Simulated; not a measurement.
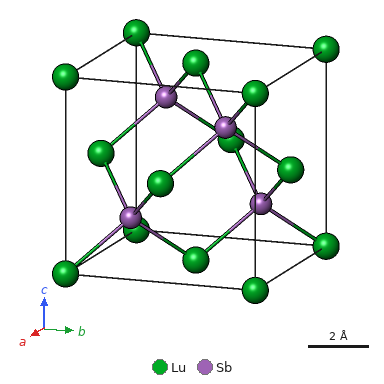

View slightly off an axis, drawn as a ball-and-stick model. One conventional unit cell is outlined, and atoms on its boundary appear in each equivalent place.

LuSb, space group F-43m (No. 216), a = 6.84 Å, b = 6.84 Å, c = 6.84 Å, α = 90.00°, β = 90.00°, γ = 90.00°.

The numbers come from an electronic-structure code, DFT PBE, scalar-relativistic, plane waves, PAW, using a basis cut at 420 eV, k-points about 0.20 Å⁻¹ apart, Gaussian smearing of 0.02 eV, no spin polarisation.

**Classify it as metallic or gapped, with the value.**

A semiconductor at this level, with a gap of 1.57 eV on the k-mesh (the true edges may lie between mesh points, so the gap can be somewhat smaller).

Its origin is a random cell made by a generator, so it need not be a real form of the compound. The picture shows the end point of a geometry optimisation with DFT PBE, scalar-relativistic, plane waves, PAW.

The PBE cell relaxation behind this (2 atoms in its input) took 21 s of wall time on one thread of Arm Neoverse V2, with a peak memory of 0.4 GiB. The host was shared with other jobs. The program was a development build.
